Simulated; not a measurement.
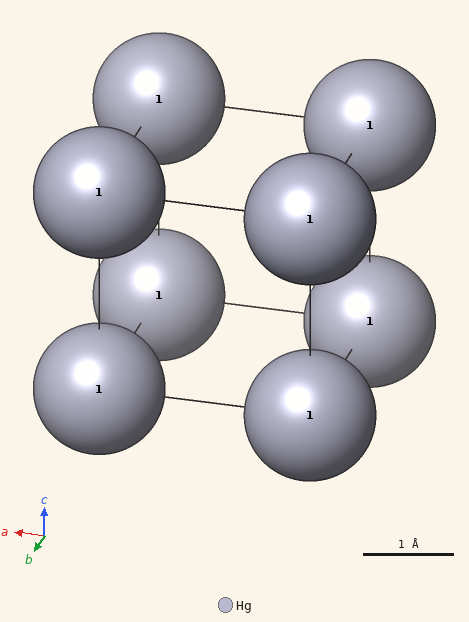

Fig. 1: The structure (spheres-only view of the cell of the calculation, seen at an oblique angle; atoms are numbered from 1 in the order of the input). An atom can appear more than once, as a periodic image.

## Hg: single-point calculation

Hg (Pm-3m, 1 atom in the cell), computed with DFT, PBE, all-electron PAW with datasets made for the crystal, scalar-relativistic, no spin polarisation.

Its volume is 0.50 times that of the source entry. It belongs to a series of runs on one base structure; here: volume scaled by 0.5, crystal datasets. Figures and captions count atoms from 1; the log counts them from 0 in places.

## The input
```yaml
crystal:
  lattice:
    - [2.4609561562, 0.0, 0.0]
    - [0.0, 2.4609561562, 0.0]
    - [0.0, 0.0, 2.4609561562]
  atoms:
    - { symbol: Hg, position: [0.0, 0.0, 0.0] }
kpoints:
  mp_grid: { grid: [12, 12, 12] }
scf:
  occupations: { method: fermi_dirac, width: 0.08 }
hamiltonian:
  xc: pbe
  pseudopotentials: { kind: all_electron, datasets: crystal }
output:
  forces: true
  stress: true
  eigenvalues: true
```

Machine: 1 thread of Arm Neoverse V2, 112 GiB of memory available, shared host.

Command:
```bash
dft run input.yaml --threads 1 --pin off --max-ram 2048MiB --backend cpu --events-out ev --progress --plain --runs-dir out
```

## What the program printed
```
hamiltonian.pseudopotentials.datasets: crystal makes datasets for this crystal and solves the spheres of its atoms anew in each pass: cutoff 360.0 eV, the density's 1440.0 eV; recipe e8981a31fea6.33, for an error of 0.50 meV an atom under PBE, 0.5 meV for the cell; an energy difference from a run of another recipe may be off by several times the error for the cell, under r2SCAN by more, where some 0.1 meV an atom stays at smaller errors; Hg in spheres of 1.228 Å, 12 of its electrons in bands, 8 on its site; only band paths and densities of states list, in semicore columns, the levels of the semicore shells that are solved separately: 5s of Hg, 5p of Hg
Engine: dft, aarch64-unknown-linux-gnu
Pseudopotentials: kind: all_electron
Pseudopotential: Hg, paw, valence charge 20, recommended cutoff 360 eV (normal), crystal/all_electron/pbe/scalar/gaussian/Hg, Koelling and Harmon's equation, gaussian nucleus
Functional definition: PBE
  parameter kappa = 0.804
  parameter beta = 0.06672455060314922
  exchange = pbe_x(kappa = kappa, mu = beta*pi^2/3)
  correlation = pbe_c(beta = beta)
Crystal: 1 atoms, lattice volume = 14.904 Å³
Basis set: ecut = 360 eV, 251 PW (Γ), exchange–correlation on 32×32×32 points (8 copies of the dense FFT grid, shifted against one another)
Bands: 10, of which v1, the nominal top of the filled ones, is band 6 counted from 1 (5 counted from 0)
Symmetry: 48 space group operations
Space group: Pm-3m (ITA 221), of the structure as read, at distance tolerance 2.5e-5 Å
k-points: 84 of 1728
Non-local potential: Hg, projectors of the file, l = 0: 1, l = 1: 1, l = 2: 2
PAW form: soft (Blöchl's): semilocal exchange-correlation on the pseudo side does not see the compensation charge
PAW one-centre angular grid: Hg, 590 points (default); XC on its mesh's 1775 points in the sphere
Initial density: superposition of atomic densities (neutral atoms: chi_scale 0, normalization atom)
Initial wavefunctions: pseudopotential atomic-orbital guess
Functional: x = pbe(κ = 0.804, μ = 0.2195149727645171), c = pbe(β = 0.06672455060314922)
iter 1 solved again at ethr=2.95e-3 eV; its pass at ethr=1.00e-1 eV (dr2=3.54e-1 eV) is discarded
SCF iter   1: F=—  HF=-533827.232537 eV  |F-HF|=—  |Δ(HF+E_count)|=         —  Δρ=5.13e-2  dr2=3.75e-1  ethr=2.95e-3  ⟨swp⟩=3.2  Hψ=5300  notcnv=0
preconditioner: auto → none  [metal: Δε(μ)=0.040 eV  Ē_g=19.523 eV  σ=0.080 eV  W_gap=0.12  n_scr=6 (ndim 8)  ℏωp=33.3 eV  f_vac=0.000  D(μ)=0.43/eV (n_scr^D=0)  sad-step TF]
SCF iter   2: F=—  HF=-533827.159050 eV  |F-HF|=—  |Δ(HF+E_count)|=   7.35e-2  Δρ=3.00e-2  dr2=1.33e-1  ethr=2.95e-3  ⟨swp⟩=2.1  Hψ=1691  notcnv=0
iter 3 solved again at ethr=9.46e-5 eV; its pass at ethr=1.11e-3 eV (dr2=1.13e-2 eV) is discarded
SCF iter   3: F=—  HF=-533827.102739 eV  |F-HF|=—  |Δ(HF+E_count)|=   5.63e-2  Δρ=1.03e-2  dr2=1.14e-2  ethr=9.46e-5  ⟨swp⟩=2.0  Hψ=3973  notcnv=0  defer=1
SCF iter   4: F=—  HF=-533827.103237 eV  |F-HF|=—  |Δ(HF+E_count)|=   4.98e-4  Δρ=6.30e-4  dr2=5.63e-5  ethr=9.46e-5  ⟨swp⟩=3.0  Hψ=1839  notcnv=0
SCF iter   5: F=—  HF=-533827.103727 eV  |F-HF|=—  |Δ(HF+E_count)|=   4.90e-4  Δρ=4.48e-4  dr2=2.00e-5  ethr=4.69e-7  ⟨swp⟩=3.0  Hψ=2434  notcnv=0
SCF iter   6: F=—  HF=-533827.103725 eV  |F-HF|=—  |Δ(HF+E_count)|=   2.04e-6  Δρ=1.32e-4  dr2=1.93e-6  ethr=1.67e-7  ⟨swp⟩=2.0  Hψ=1355  notcnv=0
SCF iter   7: F=-533827.103709 eV  HF=-533827.103709 eV  |F-HF|=0.00e0  |Δ(HF+E_count)|=   1.58e-5  Δρ=5.63e-6  dr2=2.81e-9  ethr=1.61e-8  ⟨swp⟩=3.0  Hψ=1520  notcnv=0
SCF 1 converged in 7 iterations: F = -533827.103708 eV  dr2 = 2.81e-9
  Residual-converged pass: ⟨swp⟩=4.0  Hψ=2187  notcnv=0  max |occ|·‖R‖ = 3.7e-6 eV (tolerance 3.7e-6 eV)  dr2=3.22e-9  dr2_onsite=4.05e-9  max |Δocc| = 4.1e-10
  greatest PAW one-centre occupation: 0.895 electrons in one spin orbital (limit 2), on the Hg atom at site 0 (counted from 0), in its partial waves of l = 2
```

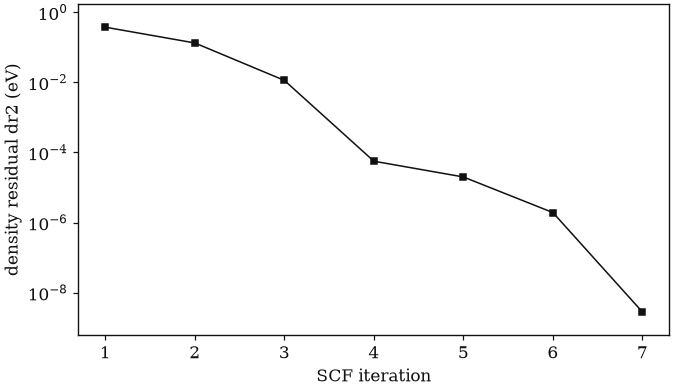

Fig. 2: Convergence of the self-consistent field: density residual dr2 against the SCF iteration. The residual falls at every step.

```
SCF converged after 7 iterations
Free energy (F): -533827.103708 eV
Harris-Foulkes:  -533827.103708 eV  (|F-HF|=0.00e0)
Internal energy: -533827.096195 eV  (E = F + TS)
E sigma→0 (E₀):  -533827.099951 eV
Entropy (-TS):   -0.007513 eV (-7.513 meV/atom)
Past the cutoff: the bands carry plane waves up to 1.75 times it, of which those up to 1.5 times it add -0.000212 eV an atom, each by itself; the spheres take 0.000314 eV an atom off the energy for waves past 1.75 times it
By the cutoff:   a pressure is off by up to 0.009 GPa (1.2 times the spheres' own share and the shells' term, over an atom's volume, and 0.004 GPa: a bound that held against runs at twice the plane waves)
Past the cutoffs: a stress includes 0.0032 GPa for waves and charges beyond them, in addition to the slope of what the spheres take
In the spheres:  the bands' charges fall short by 2.4e-7 e at most (sound up to 1e-3), those of shells solved beside the bands by 5.5e-7 e (sound up to 5e-4)
Fermi energy:    32.434224 eV
--- Per-component energies (eV) ---
  E_band       = 280.346622
  E_kinetic    = 282.486607
  E_local      = -1780.220636  (includes V_loc(G=0)·N_el)
  E_nonlocal   = 244.373247
  E_hartree    = 917.604842
  E_xc         = -130.717008
  E_vxc        = -153.063379  (∫ρ·V_xc dr)
  E_paw        = -537088.272222  (= ΣΔE_a)
  E_vpaw       = -7196.426647  (= ΣTr[D̂ρ^β])
  E_ewald      = -3320.341788
  E_smearing   = -0.007513  (= −TS)
  E_closure    = 7047.990763  (closes the sum)
  Σ components = -533827.103708   (vs F -533827.103708, Δ=0.00e0)
  The terms above E_closure are by the made datasets' own strengths, without shells solved beside the bands.
--- Forces (eV/Å), atoms counted from 1 ---
  atom   1  Hg     0.00000000     0.00000000     0.00000000
  max |Σ_I F_I| component: 8.22e-33 eV/Å
--- Stress (GPa, compression-positive) ---
      134.626688      -0.000000       0.000000
       -0.000000     134.626688       0.000000
       -0.000000       0.000000     134.626688
  P = ⅓ Tr σ = 134.6267 GPa (1346.267 kbar)
  It holds what live shells' own plane waves past their cutoff add
--- Band table (eV; the first three rows and the last of 84) ---
  k-point 0: bands = ["17.8883", "19.3512", "19.3512", "25.4934", "25.4934", "25.4934", "44.5428", "44.5428"]
  k-point 1: bands = ["18.1028", "19.3870", "19.5590", "25.3233", "25.3233", "25.5070", "43.0431", "44.9150"]
  k-point 2: bands = ["18.5974", "19.4862", "20.2894", "24.8820", "24.8820", "25.5445", "40.2736", "45.9390"]
  k-point 83: bands = ["20.3921", "20.3921", "20.3921", "27.3614", "27.3614", "38.7231", "38.7231", "38.7231"]
```

## Summary

```tsv
quantity	value
outcome	converged
space group (tolerance 0.01 Å)	Pm-3m (221)
electrons in bands	12
free energy	−533827.1037 eV
Fermi energy	32.434 eV
pressure	134.63 GPa
largest force (length of the vector)	under 0.001 eV/Å
wall time	4.6 s
peak memory	0.39 GiB
```

Spin–orbit coupling is left out, which matters for Hg. The cell is under a pressure of 135 GPa at this level, so it is not at its volume of zero pressure.
